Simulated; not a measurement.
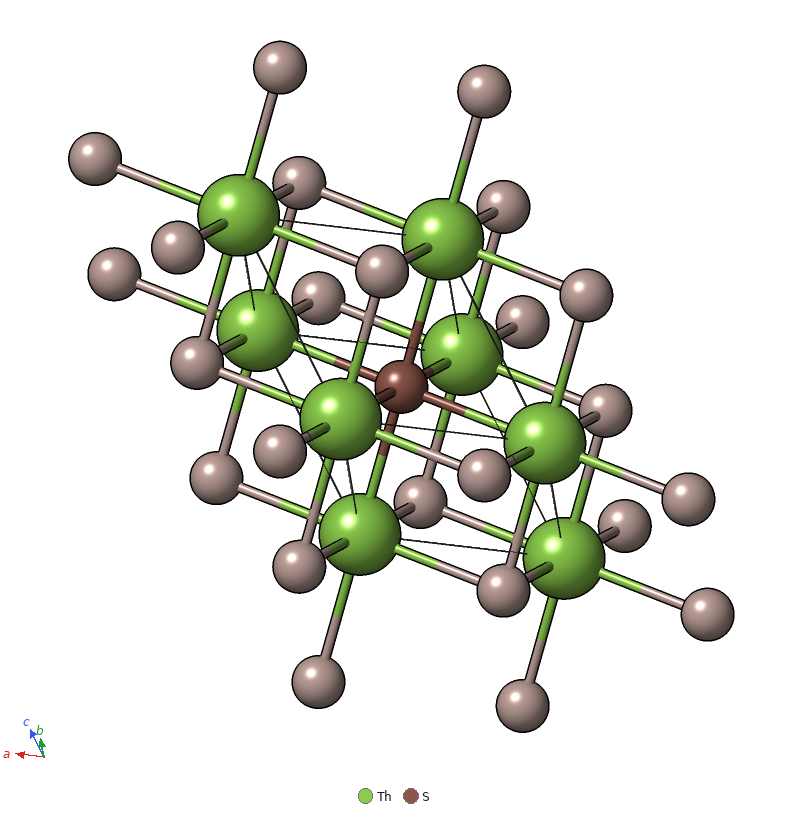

Drawn in the ball-and-stick manner and seen from a general direction. Lines trace the edges of the simulation cell. Atoms of adjacent cells appear where they bond to atoms in the box, in fainter colours.

Input deck:
```yaml
crystal:
  lattice:
    - [0.0, 2.938493, 2.938493]
    - [2.938493, 0.0, 2.938493]
    - [2.938493, 2.938493, 0.0]
  atoms:
    - { symbol: Th, position: [0.0, 0.0, 0.0] }
    - { symbol: S, position: [0.5, 0.5, 0.5] }
kpoints:
  mp_grid: { grid: [3, 3, 3], shift: [0, 0, 0] }
magnetization:
  noncollinear: true
  spin_orbit: true
scf:
  occupations: { method: cold, width: 0.011 }
hamiltonian:
  pseudopotentials: { kind: paw_fr }
  xc: hse06
basis:
  ecutwfc: 420
  fft_grid_basis: typed
output:
  forces: true
  stress: true
  eigenvalues: true
  bader: true
  populations: true
  elf: true
  write_potential: true
  volumetric_format: npy
  dos:
    e_range: [-12, 8]
    de: 0.05
    projected: { site_lists: { S: [S], Th: [Th] } }
    method: { smearing: { sigma: 0.1, scheme: gaussian } }
```

Computational set-up: unnamed code, DFT, PAW plane waves, HSE06, spin-orbit, a basis cut at 420 eV, a 3×3×3 k-point grid, cold smearing of 0.011 eV, no moments seeded, so the run stays non-magnetic, spinor wavefunctions.

How large a gap does the method give, if there is one?

Answer. A metal: bands cross the Fermi level.

How far is the cell from zero pressure?

Answer. The computed pressure is -9.2 GPa (stretched: it would shrink).

The structure is a generated cell, made by putting these elements into a known structure type (the compound may or may not exist in this form); no relaxation was done. It went into a calculation with the program.

At this level of theory the cell isn't at rest (stretched, at -9 GPa), so its distances can differ from those at equilibrium, the more so the softer the solid.

Cost: the run behind this (2 atoms in its input) took 49 s (wall time) on 2 threads (processor not recorded). The program was a development build.
